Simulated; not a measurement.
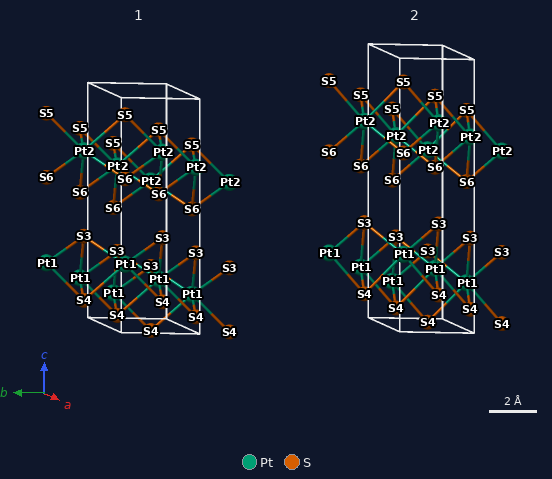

Two geometries of a crystal of PtS2 (built on the 2H (MoS2) bulk type), drawn at one scale. One is the start of a relaxation, the other its converged end. A ball-and-stick model of the cell of the calculation, repeated 3 × 2 × 1 with one cell outlined, seen from a free direction.

Computed with an electronic-structure code, DFT, PBE-D3(BJ), plane waves, PAW. Settings: plane-wave cutoff 420 eV; k-point mesh 12 × 12 × 2; occupations fermi dirac; smearing width 0.02 eV; no spin polarisation; cell and atoms relaxed; force threshold 0.005 eV/Å.

Question: Which one is relaxed?

Answer: Structure 1 is the relaxed one. The largest moves relative to the cell, 0.067 Å, are those of S3, S4, S5 and S6. S4 goes along −c. Pt stays in place. The volume changes by −3.6 %, with a = b 3.238 → 3.430 Å (+5.9 %), c 12.159 → 10.441 Å (−14.1 %). Near-neighbour distances that change, for instance: S3–S4 3.162 → 2.848 Å, Pt1–S3 2.448 → 2.439 Å. Bond angles that change, for instance: S3–Pt1–S4 80.4° → 71.4°, Pt1–S3–Pt1 82.8° → 89.4°, S3–Pt1–S3 82.8° → 89.4°. The space group stays P6_3/mmc (No. 194). Over 5 accepted moves (7 points after the start) the energy falls by 0.653 eV per cell of the calculation. The largest force component goes from 0.26 to 0.0017 eV/Å. Pressure: 1.02 GPa at the start and 0.01 GPa at the end. The line search rejected the trial step at point 4 of the run, counted from 0. At 1 point the geometry stayed and the basis and grid were re-selected for the new cell (energy shift of 0.5 meV per cell of the calculation at most each time). Cost: 16 s on 2 threads of AMD EPYC 7R13 Processor (Zen 3), on a shared host, peak memory 0.68 GiB.
